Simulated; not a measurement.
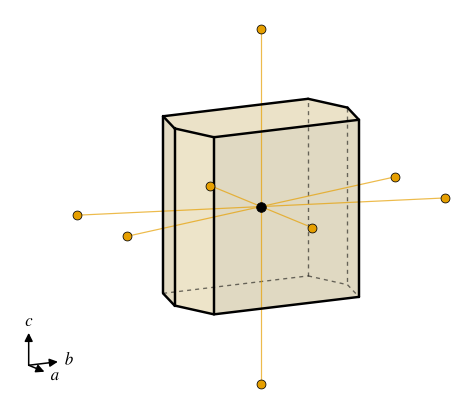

For Ru, the end point of a relaxation with DFT PBE, scalar-relativistic, plane waves, PAW; the starting structure was generated, so it need not be a known form of this composition: the Wigner–Seitz cell of the crystal's lattice, with lines to the lattice points that define its faces. Symmetry computed with spglib at a tolerance of 0.002 Å; standard conventional cell.

a = 2.744 Å, b = 9.268 Å, c = 4.659 Å, α = 90.00°, β = 90.00°, γ = 90.00°; space group No. 64, Cmce.

### Describe the polyhedron.

A hexagonal prism: 8 faces (6 with 4 edges, 2 with 6 edges), 18 edges, 12 vertices. Its volume is that of the primitive cell, 59.3 Å³.

### Which lattice vectors do the faces bisect?

| example | length (Å) | faces | edges of each | area (Å²) |
| --- | --- | --- | --- | --- |
| a | 2.74 | 2 | 4 | 19.7 |
| c | 4.66 | 2 | 6 | 12.7 |
| 1/2 a + 1/2 b | 4.83 | 4 | 4 | 6.7 |

Run time: the PBE cell relaxation behind this (4 atoms in its input) took 92 s of wall time on one thread (processor not recorded). The program was a development build.
